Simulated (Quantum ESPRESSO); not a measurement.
## Projected density-of-states run, with input and output: WS$_{2}$ (part 1 of 2)

WS$_{2}$ (P-3m1, 3 atoms in the cell), computed with Kohn-Sham DFT of a periodic cell, PBE, DFT+U, JTH 2.0 PBE, no spin polarisation (Quantum ESPRESSO 7.5).

The structure was built on a prototype by a generator; it need not be a known phase.

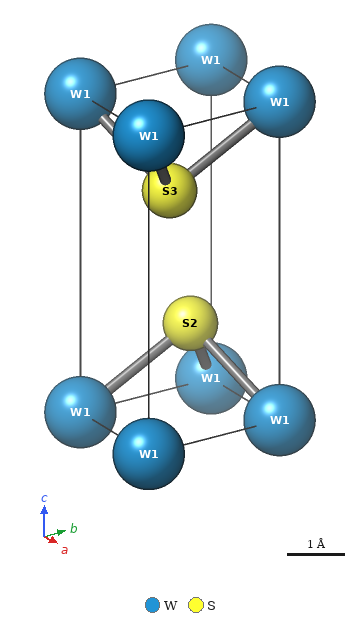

**Figure 1.** The input geometry (ball-and-stick view of the cell of the calculation, seen slightly off an axis; atoms are numbered from 1 in the order of the input).

**Input file**
```
&CONTROL
  calculation = 'scf'
  prefix = 'pwscf'
  outdir = './tmp'
  pseudo_dir = './pseudo'
  tprnfor = .true.
  disk_io = 'low'
/
&SYSTEM
  ibrav = 0
  nat = 3
  ntyp = 2
  ecutwfc = 36
  ecutrho = 216
  nbnd = 23
  occupations = 'smearing'
  smearing = 'gaussian'
  degauss = 0.00367493
  nosym = .true.
/
&ELECTRONS
  conv_thr = 1.2d-07
  electron_maxstep = 120
  mixing_beta = 0.3
  mixing_ndim = 12
  startingpot = 'file'
/
ATOMIC_SPECIES
W    183.8400 W.GGA_PBE-JTH.UPF
S     32.0600 S.GGA_PBE-JTH.UPF
CELL_PARAMETERS angstrom
   3.5782025500    0.0000000000    0.0000000000
  -1.7891012700    3.0988143100    0.0000000000
   0.0000000000    0.0000000000    5.7723833600
ATOMIC_POSITIONS crystal
W      0.0000000000    0.0000000000    0.0000000000
S      0.3333333333    0.6666666667    0.2520000000
S      0.6666666667    0.3333333333    0.7480000000
K_POINTS automatic
3 3 2 0 0 0
HUBBARD {ortho-atomic}
U W-5d 7.0
```

**File nscf.in**
```
&CONTROL
  calculation = 'nscf'
  prefix = 'pwscf'
  outdir = './tmp'
  pseudo_dir = './pseudo'
  disk_io = 'low'
/
&SYSTEM
  ibrav = 0
  nat = 3
  ntyp = 2
  ecutwfc = 36
  ecutrho = 216
  nbnd = 23
  occupations = 'tetrahedra_opt'
  nosym = .true.
/
&ELECTRONS
  conv_thr = 1d-08
  electron_maxstep = 120
  mixing_beta = 0.3
  mixing_ndim = 12
  startingpot = 'file'
/
ATOMIC_SPECIES
W    183.8400 W.GGA_PBE-JTH.UPF
S     32.0600 S.GGA_PBE-JTH.UPF
CELL_PARAMETERS angstrom
   3.5782025500    0.0000000000    0.0000000000
  -1.7891012700    3.0988143100    0.0000000000
   0.0000000000    0.0000000000    5.7723833600
ATOMIC_POSITIONS crystal
W      0.0000000000    0.0000000000    0.0000000000
S      0.3333333333    0.6666666667    0.2520000000
S      0.6666666667    0.3333333333    0.7480000000
K_POINTS automatic
5 5 3 0 0 0
HUBBARD {ortho-atomic}
U W-5d 7.0
```

**File projwfc.in**
```
&PROJWFC
  prefix = 'pwscf'
  outdir = './tmp'
  filpdos = 'p'
  Emin = -6
  Emax = 19
  DeltaE = 0.05
/
```

**File start.in**
```
&CONTROL
  calculation = 'scf'
  prefix = 'pwscf'
  outdir = './tmp'
  pseudo_dir = './pseudo'
  disk_io = 'nowf'
/
&SYSTEM
  ibrav = 0
  nat = 3
  ntyp = 2
  ecutwfc = 36
  ecutrho = 216
  nbnd = 23
  occupations = 'smearing'
  smearing = 'gaussian'
  degauss = 0.00367493
  nosym = .true.
/
&ELECTRONS
  conv_thr = 1.2d-07
  electron_maxstep = 1
  mixing_beta = 0.3
  mixing_ndim = 12
  scf_must_converge = .false.
/
ATOMIC_SPECIES
W    183.8400 W.GGA_PBE-JTH.UPF
S     32.0600 S.GGA_PBE-JTH.UPF
CELL_PARAMETERS angstrom
   3.5782025500    0.0000000000    0.0000000000
  -1.7891012700    3.0988143100    0.0000000000
   0.0000000000    0.0000000000    5.7723833600
ATOMIC_POSITIONS crystal
W      0.0000000000    0.0000000000    0.0000000000
S      0.3333333333    0.6666666667    0.2520000000
S      0.6666666667    0.3333333333    0.7480000000
K_POINTS automatic
3 3 2 0 0 0
HUBBARD {ortho-atomic}
U W-5d 7.0
```

Launch command:
```bash
OMP_NUM_THREADS=1 pw.x -in start.in > start.out
cp occup.txt tmp/pwscf.save/occup.txt
OMP_NUM_THREADS=1 pw.x -in pw.in > pw.out
OMP_NUM_THREADS=1 pw.x -in nscf.in > nscf.out
OMP_NUM_THREADS=1 projwfc.x -in projwfc.in > projwfc.out
```

**Log**
```
This program is part of the open-source Quantum ESPRESSO suite
     for quantum simulation of materials; please cite
         "P. Giannozzi et al., J. Phys.:Condens. Matter 21 395502 (2009);
         "P. Giannozzi et al., J. Phys.:Condens. Matter 29 465901 (2017);
         "P. Giannozzi et al., J. Chem. Phys. 152 154105 (2020);
          URL
     in publications or presentations arising from this work. More details at

     file W.GGA_PBE-JTH.UPF: wavefunction(s)  5S 6S 5P 6P 5D 0D renormalized
     file S.GGA_PBE-JTH.UPF: wavefunction(s)  3S 0S 3P 0P renormalized

     G-vector sticks info
     --------------------
     sticks:   dense  smooth     PW     G-vecs:    dense   smooth      PW
     Sum         673     451    139                23127    12551    2177

     Using Slab Decomposition

     bravais-lattice index     =            0
     lattice parameter (alat)  =       6.7618  a.u.
     unit-cell volume          =     431.9289 (a.u.)^3
     number of atoms/cell      =            3
     number of atomic types    =            2
     number of electrons       =        26.00
     number of Kohn-Sham states=           23
     kinetic-energy cutoff     =      36.0000  Ry
     charge density cutoff     =     216.0000  Ry
     scf convergence threshold =      1.2E-07
     mixing beta               =       0.3000
     number of iterations used =           12  plain     mixing
     Exchange-correlation= SLA PW PBX PBC
                           (   1   4   3   4   0   0   0)
     Hubbard projectors: ortho-atomic
     Hubbard parameters of DFT+U (Dudarev formulation) in eV:
     U(W-5d) =  7.0000

     Internal variables: lda_plus_u =T, lda_plus_u_kind = 0

     Internal variables: orbital_resolved =F, hub_pot_fix =F, apply_U = F

     celldm(1)=   6.761823  celldm(2)=   0.000000  celldm(3)=   0.000000
     celldm(4)=   0.000000  celldm(5)=   0.000000  celldm(6)=   0.000000

     crystal axes: (cart. coord. in units of alat)
               a(1) = (   1.000000   0.000000   0.000000 )
               a(2) = (  -0.500000   0.866025   0.000000 )
               a(3) = (   0.000000   0.000000   1.613208 )

     reciprocal axes: (cart. coord. in units 2 pi/alat)
               b(1) = (  1.000000  0.577350 -0.000000 )
               b(2) = (  0.000000  1.154701  0.000000 )
               b(3) = (  0.000000 -0.000000  0.619883 )

     PseudoPot. # 1 for W  read from file:
     W.GGA_PBE-JTH.UPF
     Pseudo is Projector augmented-wave + core cor, Zval = 14.0
     Generated using ATOMPAW code
     Shape of augmentation charge: BESSEL
     Using radial grid of 1121 points,  6 beta functions with:
                l(1) =   0
                l(2) =   0
                l(3) =   1
                l(4) =   1
                l(5) =   2
                l(6) =   2
     Q(r) pseudized with 0 coefficients

     PseudoPot. # 2 for S  read from file:
     S.GGA_PBE-JTH.UPF
     Pseudo is Projector augmented-wave + core cor, Zval =  6.0
     Generated using ATOMPAW code
     Shape of augmentation charge: SINC**2
     Using radial grid of  999 points,  4 beta functions with:
                l(1) =   0
                l(2) =   0
                l(3) =   1
                l(4) =   1
     Q(r) pseudized with 0 coefficients

     atomic species   valence    mass     pseudopotential
     W                14.00   183.84000     W ( 1.00)
     S                 6.00    32.06000     S ( 1.00)

     No symmetry found

   Cartesian axes

     site n.     atom                  positions (alat units)
         1        W      tau(   1) = (   0.0000000   0.0000000   0.0000000  )
         2        S      tau(   2) = (   0.0000000   0.5773503   0.4065283  )
         3        S      tau(   3) = (   0.5000000   0.2886751   1.2066792  )

     number of k points=    10  Gaussian smearing, width (Ry)=  0.0037
                       cart. coord. in units 2pi/alat
        k(    1) = (   0.0000000   0.0000000   0.0000000), wk =   0.1111111
        k(    2) = (   0.0000000   0.0000000  -0.3099415), wk =   0.1111111
        k(    3) = (   0.0000000   0.3849002   0.0000000), wk =   0.2222222
        k(    4) = (   0.0000000   0.3849002  -0.3099415), wk =   0.2222222
        k(    5) = (   0.3333333   0.1924501   0.0000000), wk =   0.2222222
        k(    6) = (   0.3333333   0.1924501  -0.3099415), wk =   0.2222222
        k(    7) = (   0.3333333   0.5773503   0.0000000), wk =   0.2222222
        k(    8) = (   0.3333333   0.5773503  -0.3099415), wk =   0.2222222
        k(    9) = (   0.3333333  -0.1924501   0.0000000), wk =   0.2222222
        k(   10) = (   0.3333333  -0.1924501  -0.3099415), wk =   0.2222222

     Dense  grid:    23127 G-vectors     FFT dimensions: (  32,  32,  54)

     Smooth grid:    12551 G-vectors     FFT dimensions: (  25,  25,  45)

     Check: negative core charge=   -0.000017

     The initial density is read from file :
     ./tmp/pwscf.save/charge-density

     negative rho (up, down):  1.247E-01 0.000E+00

     STARTING HUBBARD OCCUPATIONS:

     =================== HUBBARD OCCUPATIONS ===================
     ------------------------ ATOM    1 ------------------------
     Tr[ns(  1)] =   2.00000
     eigenvalues:
       0.000  0.000  0.000  0.000  1.000
     eigenvectors (columns):
       1.000  0.000  0.000  0.000  0.000
       0.000  0.000  0.000  0.000  1.000
       0.000  1.000  0.000  0.000  0.000
       0.000  0.000  1.000  0.000  0.000
       0.000  0.000  0.000  1.000  0.000
     occupation matrix ns (before diag.):
       0.000  0.000  0.000  0.000  0.000
       0.000  1.000  0.000  0.000  0.000
       0.000  0.000  0.000  0.000  0.000
       0.000  0.000  0.000  0.000  0.000
       0.000  0.000  0.000  0.000  0.000

     Number of occupied Hubbard levels =    2.0000

     Atomic wfc used for Hubbard projectors are orthogonalized

     Starting wfcs are   34 randomized atomic wfcs

     Self-consistent Calculation

     iteration #  1     ecut=    36.00 Ry     beta= 0.30
     Davidson diagonalization with overlap
     ethr =  1.00E-05,  avg # of iterations = 14.2

     =================== HUBBARD OCCUPATIONS ===================
     ------------------------ ATOM    1 ------------------------
     Tr[ns(  1)] =   6.72260
     eigenvalues:
       0.574  0.594  0.636  0.642  0.915
     eigenvectors (columns):
       0.918  0.364 -0.158  0.019  0.000
      -0.002  0.000  0.021  0.260 -0.965
       0.098 -0.595 -0.795  0.068  0.001
       0.385 -0.716  0.580 -0.047 -0.001
      -0.006  0.000  0.082  0.962  0.261
     occupation matrix ns (before diag.):
       0.578  0.000  0.003 -0.011  0.000
       0.000  0.897 -0.000  0.000 -0.069
       0.003 -0.000  0.621 -0.020  0.001
      -0.011  0.000 -0.020  0.605 -0.000
       0.000 -0.069  0.001 -0.000  0.661

     Number of occupied Hubbard levels =    6.7226

     negative rho (up, down):  1.156E-01 0.000E+00

     total energy              =    -890.40405941 Ry
     estimated scf accuracy    <       6.69626153 Ry

     iteration #  2     ecut=    36.00 Ry     beta= 0.30
     Davidson diagonalization with overlap
     ethr =  1.00E-02,  avg # of iterations =  2.0

     negative rho (up, down):  1.184E-01 0.000E+00

     total energy              =    -892.03916054 Ry
     estimated scf accuracy    <       2.00585094 Ry

     iteration #  3     ecut=    36.00 Ry     beta= 0.30
     Davidson diagonalization with overlap
     ethr =  7.71E-03,  avg # of iterations =  1.0

     negative rho (up, down):  1.195E-01 0.000E+00

     total energy              =    -892.21569037 Ry
     estimated scf accuracy    <       0.15951015 Ry

     iteration #  4     ecut=    36.00 Ry     beta= 0.30
     Davidson diagonalization with overlap
     ethr =  6.14E-04,  avg # of iterations =  1.7

     negative rho (up, down):  1.190E-01 0.000E+00

     total energy              =    -892.28133672 Ry
     estimated scf accuracy    <       0.07272902 Ry

     iteration #  5     ecut=    36.00 Ry     beta= 0.30
     Davidson diagonalization with overlap
     ethr =  2.80E-04,  avg # of iterations =  1.1

     negative rho (up, down):  1.186E-01 0.000E+00

     total energy              =    -892.31230988 Ry
     estimated scf accuracy    <       0.02959885 Ry

     iteration #  6     ecut=    36.00 Ry     beta= 0.30
     Davidson diagonalization with overlap
     ethr =  1.14E-04,  avg # of iterations =  1.5

     negative rho (up, down):  1.179E-01 0.000E+00

     total energy              =    -892.32475171 Ry
     estimated scf accuracy    <       0.01479001 Ry

     iteration #  7     ecut=    36.00 Ry     beta= 0.30
     Davidson diagonalization with overlap
     ethr =  5.69E-05,  avg # of iterations =  1.9

     negative rho (up, down):  1.178E-01 0.000E+00

     total energy              =    -892.33035808 Ry
     estimated scf accuracy    <       0.00511746 Ry

     iteration #  8     ecut=    36.00 Ry     beta= 0.30
     Davidson diagonalization with overlap
     ethr =  1.97E-05,  avg # of iterations =  1.6

     negative rho (up, down):  1.182E-01 0.000E+00

     total energy              =    -892.32958687 Ry
     estimated scf accuracy    <       0.00596089 Ry

     iteration #  9     ecut=    36.00 Ry     beta= 0.30
     Davidson diagonalization with overlap
     ethr =  1.97E-05,  avg # of iterations =  1.7

     negative rho (up, down):  1.182E-01 0.000E+00

     total energy              =    -892.33065061 Ry
     estimated scf accuracy    <       0.00029553 Ry

     iteration # 10     ecut=    36.00 Ry     beta= 0.30
     Davidson diagonalization with overlap
     ethr =  1.14E-06,  avg # of iterations =  5.9

     negative rho (up, down):  1.182E-01 0.000E+00

     total energy              =    -892.33086000 Ry
     estimated scf accuracy    <       0.00049127 Ry
```

Run time: the Quantum ESPRESSO run behind this (3 atoms in its input) took 41 s on one thread of Arm Neoverse V1. The host was shared, so the time is rough.
